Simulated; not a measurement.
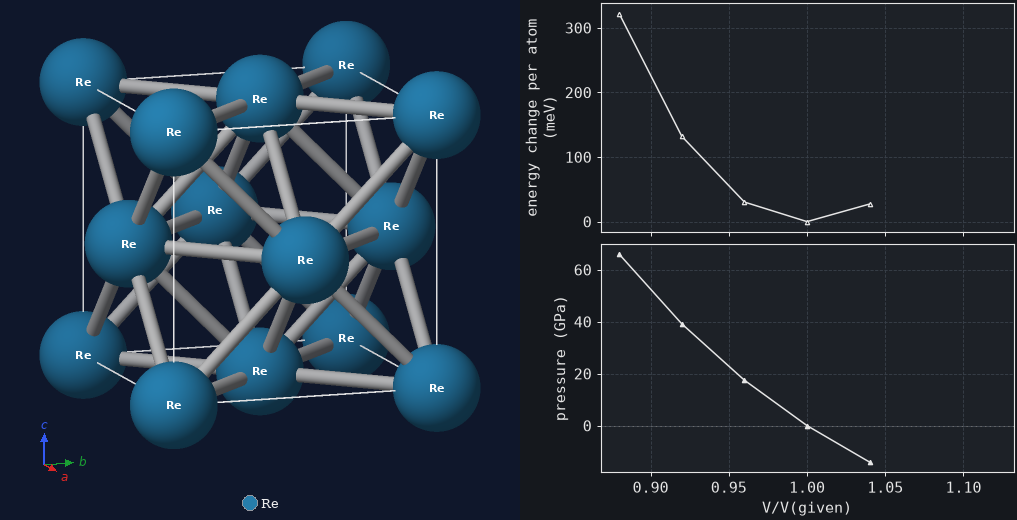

The figure shows the energy change per atom and pressure against V/V(given) for Re, space group Fm-3m (No. 225). The conventional cell is drawn beside the plot.

Cell as given: a = 2.744 Å, b = 2.744 Å, c = 2.744 Å, α = 60.00°, β = 60.00°, γ = 60.00°; 1 atom.

How it was computed, with an electronic-structure code: plane-wave DFT, scalar-relativistic PAW made under PBE with cores redone for the functional, no dispersion; the given relaxed cell is scaled uniformly, energy at zero smearing counts from the unscaled cell, pressure at the given Fermi-Dirac smearing is positive in compression. Level: PBEsol, no spin polarisation.

- wave cutoff: 420 eV
- smearing width: 0.1 eV
- k mesh: 16×16×16

V(given) is 14.61 Å³/atom.

The points at V/V(given) 1.08 and 1.12 are left out of the plot. What values does the calculation give there?

| V/V(given) | energy change per atom (meV) | pressure (GPa) |
| --- | --- | --- |
| 1.08 | 101 | −25 |
| 1.12 | 211 | −34 |

Cost: 7 timed runs behind this (PBEsol equation of state) took 1.6 to 2.2 s of wall time each (median 2 s), on 2 threads of Intel Xeon Platinum 8259CL (Skylake/Cascade Lake). The hosts were shared with other jobs. The program was a development build.
